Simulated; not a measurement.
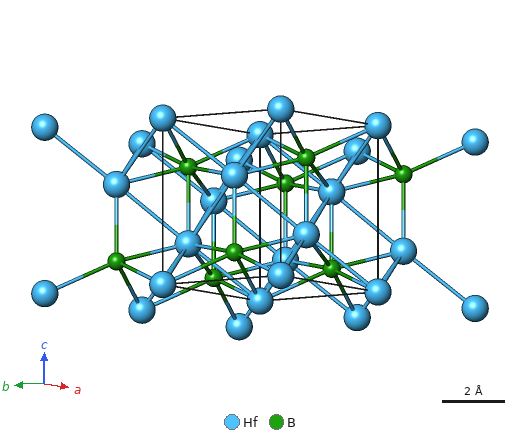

Starting structure of solid Hf₃B₂ (a generated structure, set up in P-3m1). A ball-and-stick model of the cell of the calculation, repeated 2 × 2 × 1 with one cell outlined, seen from a free direction.

Computed with an electronic-structure code, DFT PBE, scalar-relativistic, plane waves, PAW.

The input:
```yaml
crystal:
  lattice:
    - [4.0674191006, 0.0, 0.0]
    - [-2.0337095503, 3.522488269, 0.0]
    - [0.0, 0.0, 5.4904585677]
  atoms:
    - { symbol: Hf, position: [0.6666666667, 0.3333333333, 0.3292330527] }
    - { symbol: Hf, position: [0.3333333333, 0.6666666667, 0.6707669473] }
    - { symbol: Hf, position: [0.0, 0.0, 0.0] }
    - { symbol: B, position: [0.6666666667, 0.3333333333, 0.7914613855] }
    - { symbol: B, position: [0.3333333333, 0.6666666667, 0.2085386145] }
basis:
  ecutwfc: 420
kpoints:
  mp_grid: { grid: [12, 12, 8] }
hamiltonian:
  xc: pbe
scf:
  occupations: { method: gaussian, width: 0.1 }
output:
  forces: true
  stress: true
  eigenvalues: true
  write_density: true
  write_potential: true
  elf: true
  volumetric_format: npy
relax:
  adjacent_minimum: "off"
  f_tol: 0.01
  max_steps: 80
  cell: { stress_tol: 0.05 }
```

Command:
```bash
dft run input.yaml --threads 1 --pin off --max-ram 2560MiB --backend cpu --events-out ev --progress --plain --runs-dir out
```

What does the optimiser find from here?

The largest moves relative to the cell, 0.21 Å, are those of B4 and B5. B4 goes along +c. Largest moves by element: B 0.21 Å, Hf 0.03 Å. The volume changes by +3.7 %, with a = b 4.067 → 3.458 Å (−15.0 %), c 5.490 → 7.877 Å (+43.5 %). Among the contacts that change: Hf1–B4 2.538 → 3.815 Å, Hf1–B4 (another image) 2.953 → 4.063 Å, Hf1–Hf1 4.067 → 3.458 Å, Hf1–Hf3 2.963 → 3.300 Å. Near contacts open: Hf1–B4 (2.54 → 3.81 Å), Hf2–B5 (2.54 → 3.81 Å). Among the angles between lasting bonds that change: Hf2–B4–Hf2 112.9° → 96.0°, Hf2–B4–Hf3 71.7° → 87.2°, Hf3–B4–Hf3 102.2° → 89.4°. The space group stays P-3m1 (No. 164). After 17 accepted moves (22 points after the start) the energy has fallen by 1.098 eV per cell of the calculation. Largest force component: 0.014 eV/Å at the start, 0.00051 eV/Å at the end. Pressure: 0.02 GPa at the start and 0.00 GPa at the end. The line search rejected the trial steps at points 9, 17 of the run, counted from 0. At 3 points the geometry stayed and the basis and grid were re-selected for the new cell (energy shift of 0.177 eV per cell of the calculation at most each time). The run took 16 min on 1 thread of Arm Neoverse V1, on a shared host, peak memory 0.65 GiB.

The structure at the end:

```
Hf B
1.0
     3.45825    0.00000    0.00000
    -1.72913    2.99493    0.00000
     0.00000    0.00000    7.87724
Hf B
3 2
Direct
  0.66667 0.33333 0.33359
  0.33333 0.66667 0.66641
  0.00000 0.00000 0.00000
  0.66667 0.33333 0.81786
  0.33333 0.66667 0.18214
```

After the run, drawn alike:

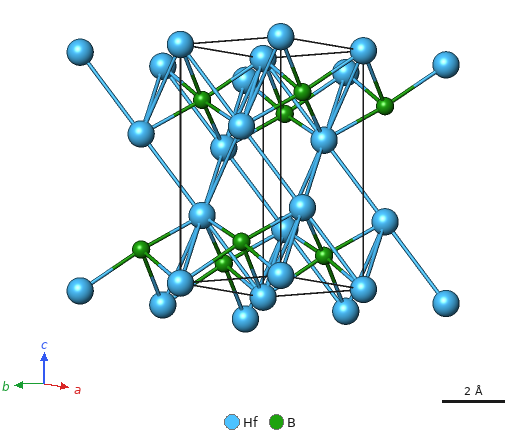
